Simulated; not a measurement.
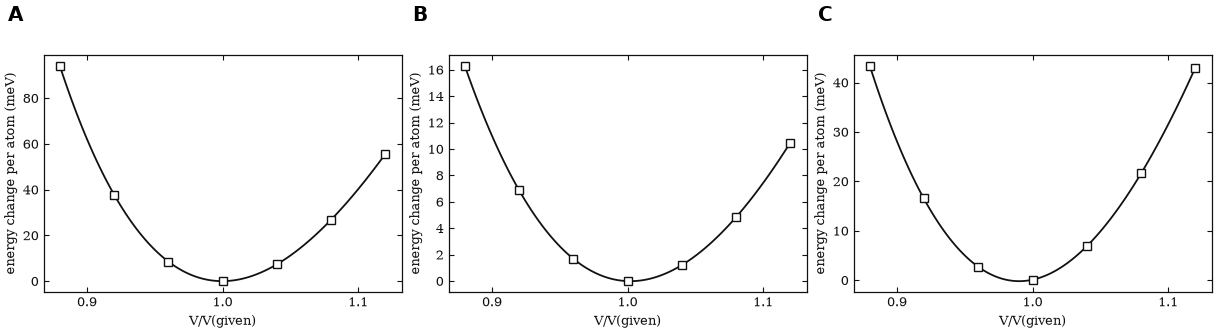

Each panel shows the energy change per atom against V/V(given) for one of these solids: Ag, Pm-3m (No. 221), 20.0 Å³/atom; Na, P6_3/mmc (No. 194), 37.7 Å³/atom; Y, Pm-3m (No. 221), 34.9 Å³/atom.

How it was computed, with an electronic-structure code: plane-wave DFT, scalar-relativistic PAW made under PBE with cores redone for the functional, no dispersion; the given relaxed cell is scaled uniformly, energy at zero smearing counts from the unscaled cell, pressure at the given Fermi-Dirac smearing is positive in compression. Level: r2SCAN, no spin polarisation.

Q: Match the panels to the solids.

A: A is Ag (energy change per atom from 0.00 meV to 94.09 meV, V0 20.02 Å³/atom, B0 79.1 GPa); B is Na (energy change per atom from 0.00 meV to 16.29 meV, V0 37.79 Å³/atom, B0 7.63 GPa); C is Y (energy change per atom from 0.00 meV to 43.31 meV, V0 34.51 Å³/atom, B0 27.8 GPa).

Run times: 21 timed runs behind this (r2SCAN equation of state) needed 4.1 to 27 s of wall time each (median 7 s), on one thread of Intel Xeon Platinum 8259CL (Skylake/Cascade Lake). The hosts were shared, so the times are rough. The program was a development build.
